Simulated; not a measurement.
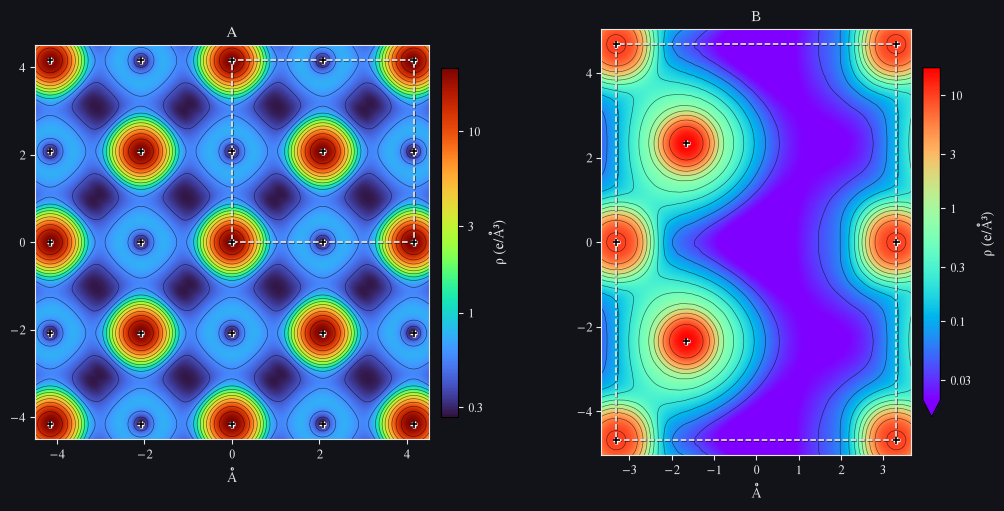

The valence charge density (pseudo) of 2 systems, each on a plane through atoms (crosses mark nuclei in the plane).

Theory: Kohn-Sham DFT of a periodic cell, B3LYP, built-in PAW.

System 1: CrB, the (010) plane of the conventional cell. Space group Fm-3m; a generated structure, not necessarily the stable one; spin-polarised.

```yaml
crystal:
  lattice:
    - [4.15936, 0.00000, 0.00000]
    - [0.00000, 4.15936, 0.00000]
    - [0.00000, 0.00000, 4.15936]
  atoms:
    - { symbol: Cr, position: [0.50000, 0.00000, 0.00000] }
    - { symbol: Cr, position: [0.00000, 0.50000, 0.00000] }
    - { symbol: Cr, position: [0.00000, 0.00000, 0.50000] }
    - { symbol: Cr, position: [0.50000, 0.50000, 0.50000] }
    - { symbol: B, position: [0.00000, 0.00000, 0.00000] }
    - { symbol: B, position: [0.50000, 0.50000, 0.00000] }
    - { symbol: B, position: [0.50000, 0.00000, 0.50000] }
    - { symbol: B, position: [0.00000, 0.50000, 0.50000] }
```

System 2: TiTe, the (110) plane of the conventional cell. Space group F-43m; a generated structure, not necessarily the stable one; built by placing these elements on a known structure type; computed pressure about −6 GPa in this cell.

```
CELL_PARAMETERS angstrom
6.62120 0.00000 0.00000
0.00000 0.00000 -6.62120
0.00000 6.62120 0.00000
ATOMIC_POSITIONS crystal
Ti 0.50000 0.50000 0.00000
Ti 0.00000 0.50000 0.50000
Ti 0.00000 0.00000 0.00000
Ti 0.50000 0.00000 0.50000
Te 0.25000 0.75000 0.25000
Te 0.75000 0.75000 0.75000
Te 0.75000 0.25000 0.25000
Te 0.25000 0.25000 0.75000
```

Match each panel to its system.

Panel A is system 1, CrB: the plane holds Cr and B. Cr–B (2.08 Å): the density is about 0.59 e/Å³ at the midpoint. Panel B is system 2, TiTe: the plane holds Ti and Te. Ti–Te (2.87 Å): ρ is about 0.33 e/Å³ halfway, with its minimum of 0.3 e/Å³ about 1.3 Å from Ti.

Timing: of two timed runs behind this (B3LYP single point; inputs of 2 atoms), the shorter took 54 s of wall time and the longer 77 s, on one NVIDIA H100 GPU, with 2 threads of AMD EPYC 7R13 (Zen 3). The hosts were shared, so the times are rough. The program was a development build.
